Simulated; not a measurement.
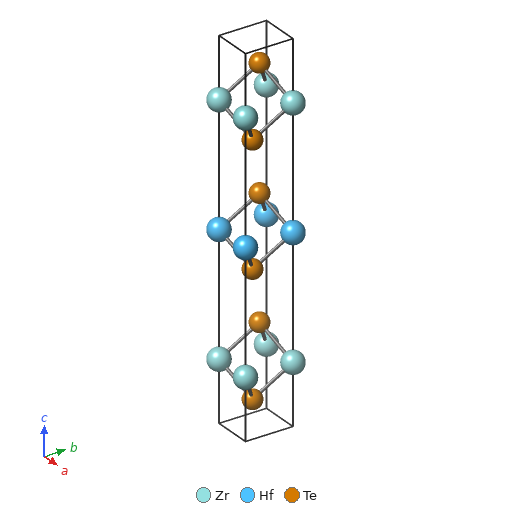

System: HfZr₂Te₆, space group P-3m1 (No. 164) (cell built by us, not taken from a database). The picture shows the cell.

The given structure:
```yaml
crystal:
  lattice:
    - [3.96541, 0.00000, 0.00000]
    - [-1.98271, 3.43415, 0.00000]
    - [0.00000, 0.00000, 21.25059]
  atoms:
    - { symbol: Zr, position: [0.00000, 0.00000, 0.83443] }
    - { symbol: Zr, position: [0.00000, 0.00000, 0.16557] }
    - { symbol: Hf, position: [0.00000, 0.00000, 0.50000] }
    - { symbol: Te, position: [0.33333, 0.66667, 0.91942] }
    - { symbol: Te, position: [0.33333, 0.66667, 0.25060] }
    - { symbol: Te, position: [0.33333, 0.66667, 0.58373] }
    - { symbol: Te, position: [0.66667, 0.33333, 0.08058] }
    - { symbol: Te, position: [0.66667, 0.33333, 0.41627] }
    - { symbol: Te, position: [0.66667, 0.33333, 0.74940] }
```

Calculation: harmonic phonon frequencies at the irreducible points of a q mesh with atoms at rest in the given cell, q in fractions of the reciprocal cell vectors, no long-range term at q = 0, imaginary frequencies are negative, the first points where there are many; plane waves with PAW datasets. Level: PBE, no spin polarisation.

- wave cutoff: 420 eV
- k mesh: 12×12×2
- occupations: Fermi–Dirac
- smearing width: 0.15 eV
- pressure: 0 GPa
- phonon method: linear response
- q mesh: 2×2×1

What does the calculation give for the phonon frequencies at several wave vectors (in fractions of the reciprocal vectors of the given cell)?

No frequency is imaginary, so the structure is stable to these displacements at the wave vectors computed. The highest mode among the wave vectors computed lies at 211.0 cm⁻¹, at (0 0 0).

```json
{"at": "(0 0 0)", "frequency (cm⁻¹)": "0.0"}
{"at": "(0 0 0)", "frequency (cm⁻¹)": "0.0"}
{"at": "(0 0 0)", "frequency (cm⁻¹)": "0.0"}
{"at": "(0 0 0)", "frequency (cm⁻¹)": "11.4"}
{"at": "(0 0 0)", "frequency (cm⁻¹)": "11.4"}
{"at": "(0 0 0)", "frequency (cm⁻¹)": "13.2"}
{"at": "(0 0 0)", "frequency (cm⁻¹)": "13.2"}
{"at": "(0 0 0)", "frequency (cm⁻¹)": "16.0"}
{"at": "(0 0 0)", "frequency (cm⁻¹)": "18.6"}
{"at": "(0 0 0)", "frequency (cm⁻¹)": "94.6"}
{"at": "(0 0 0)", "frequency (cm⁻¹)": "94.6"}
{"at": "(0 0 0)", "frequency (cm⁻¹)": "94.9"}
{"at": "(0 0 0)", "frequency (cm⁻¹)": "94.9"}
{"at": "(0 0 0)", "frequency (cm⁻¹)": "95.3"}
{"at": "(0 0 0)", "frequency (cm⁻¹)": "95.3"}
{"at": "(0 0 0)", "frequency (cm⁻¹)": "98.4"}
{"at": "(0 0 0)", "frequency (cm⁻¹)": "98.4"}
{"at": "(0 0 0)", "frequency (cm⁻¹)": "114.0"}
{"at": "(0 0 0)", "frequency (cm⁻¹)": "114.0"}
{"at": "(0 0 0)", "frequency (cm⁻¹)": "114.0"}
{"at": "(0 0 0)", "frequency (cm⁻¹)": "114.0"}
{"at": "(0 0 0)", "frequency (cm⁻¹)": "132.0"}
{"at": "(0 0 0)", "frequency (cm⁻¹)": "132.9"}
{"at": "(0 0 0)", "frequency (cm⁻¹)": "136.9"}
{"at": "(0 0 0)", "frequency (cm⁻¹)": "174.7"}
{"at": "(0 0 0)", "frequency (cm⁻¹)": "207.4"}
{"at": "(0 0 0)", "frequency (cm⁻¹)": "211.0"}
{"at": "(0 -0.5 0)", "frequency (cm⁻¹)": "55.9"}
{"at": "(0 -0.5 0)", "frequency (cm⁻¹)": "58.3"}
{"at": "(0 -0.5 0)", "frequency (cm⁻¹)": "64.0"}
{"at": "(0 -0.5 0)", "frequency (cm⁻¹)": "65.7"}
{"at": "(0 -0.5 0)", "frequency (cm⁻¹)": "72.0"}
{"at": "(0 -0.5 0)", "frequency (cm⁻¹)": "72.8"}
{"at": "(0 -0.5 0)", "frequency (cm⁻¹)": "79.4"}
{"at": "(0 -0.5 0)", "frequency (cm⁻¹)": "85.1"}
{"at": "(0 -0.5 0)", "frequency (cm⁻¹)": "89.4"}
{"at": "(0 -0.5 0)", "frequency (cm⁻¹)": "89.7"}
{"at": "(0 -0.5 0)", "frequency (cm⁻¹)": "91.3"}
{"at": "(0 -0.5 0)", "frequency (cm⁻¹)": "91.9"}
{"at": "(0 -0.5 0)", "frequency (cm⁻¹)": "99.8"}
{"at": "(0 -0.5 0)", "frequency (cm⁻¹)": "100.1"}
{"at": "(0 -0.5 0)", "frequency (cm⁻¹)": "102.5"}
{"at": "(0 -0.5 0)", "frequency (cm⁻¹)": "117.1"}
{"at": "(0 -0.5 0)", "frequency (cm⁻¹)": "117.3"}
{"at": "(0 -0.5 0)", "frequency (cm⁻¹)": "119.9"}
{"at": "(0 -0.5 0)", "frequency (cm⁻¹)": "129.4"}
{"at": "(0 -0.5 0)", "frequency (cm⁻¹)": "129.9"}
{"at": "(0 -0.5 0)", "frequency (cm⁻¹)": "134.1"}
{"at": "(0 -0.5 0)", "frequency (cm⁻¹)": "135.6"}
{"at": "(0 -0.5 0)", "frequency (cm⁻¹)": "153.2"}
{"at": "(0 -0.5 0)", "frequency (cm⁻¹)": "153.7"}
{"at": "(0 -0.5 0)", "frequency (cm⁻¹)": "162.3"}
{"at": "(0 -0.5 0)", "frequency (cm⁻¹)": "198.4"}
{"at": "(0 -0.5 0)", "frequency (cm⁻¹)": "199.5"}
```

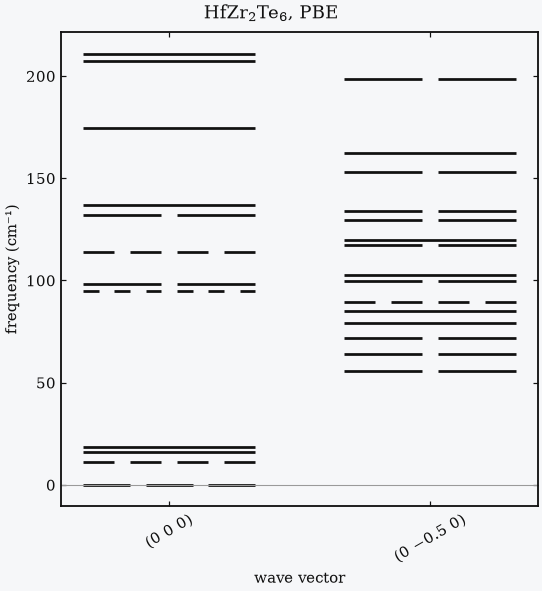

Imaginary frequencies are drawn as negative.

Limits of the calculation: metal sensitive to the k mesh.

Run time: the PBE phonon run behind this took 35 min on 4 threads of Intel Xeon Platinum 8259CL (Skylake/Cascade Lake), with a peak memory of 4.9 GiB. The command was `dft run input.yaml --threads 4 --pin off --max-ram 8192MiB --backend cpu --events-out ev --progress --plain --runs-dir out`. The host was shared, and the program was a development build.
